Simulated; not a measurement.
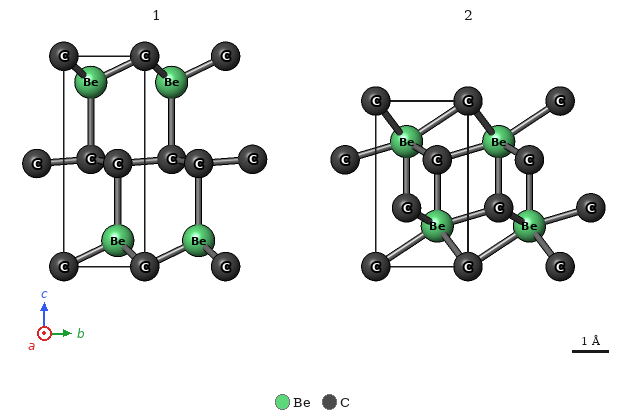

Two geometries of crystalline Be$_{2}$C$_{3}$ (built on the A-type sesquioxide_164 type) (coarse preliminary run), drawn at one scale. One is the start of a relaxation, the other its converged end. A ball-and-stick model of the cell of the calculation, repeated 1 × 2 × 1 with one cell outlined, seen along the a axis.

Theory: DFT r2SCAN, scalar-relativistic, plane waves, PAW. Settings: plane-wave cutoff 500 eV; k-point mesh 6 × 6 × 4; occupations gaussian; smearing width 0.1 eV; no spin polarisation; cell and atoms relaxed; force threshold 0.04 eV/Å; at most 70 steps.

Question: Which one is relaxed?

Answer: Structure 1 is the relaxed one. Case: A-type sesquioxide type (P-3m1, No. 164). After 11 accepted moves (14 points after the start) the energy has fallen by 7.229 eV per cell of the calculation. Largest force component: 1.4 eV/Å at the start, 0.0097 eV/Å at the end. Pressure: −3.01 GPa at the start and −0.08 GPa at the end. The line search rejected the trial step at point 9 of the run, counted from 0. At 2 points the geometry stayed and the basis and grid were re-selected for the new cell (energy shift of 19.6 meV per cell of the calculation at most each time). The largest moves relative to the cell, 0.92 Å, are those of C atoms. By element the largest moves are C 0.92 Å, Be 0.72 Å. Cell: a = b 3.018 → 2.648 Å (−12.2 %), c 4.695 → 5.965 Å (+27.0 %). Volume −2.2 %. Among the contacts that change: Be–C 1.817 → 2.765 Å, C–C 2.211 → 1.534 Å, Be–C 2.088 → 1.698 Å, Be–C 1.878 → 2.185 Å. New near contacts form: C–C (2.21 → 1.53 Å). Near contacts open: Be–C (1.82 → 2.76 Å). Bond angles that change, for instance: C–Be–C 92.6° → 102.5°, Be–C–Be 87.4° → 77.5°, Be–C–Be 92.6° → 102.5°. The space group stays P-3m1 (No. 164).

The r2SCAN cell relaxation behind this (5 atoms in its input) took 50 s (wall time) on one thread of Arm Neoverse V1, with a peak memory of 0.38 GiB. Command: `dft run input.yaml --threads 1 --pin off --max-ram 2560MiB --backend cpu --events-out ev --progress --plain --runs-dir out`. The host was shared, so the time is rough. The program was a development build.
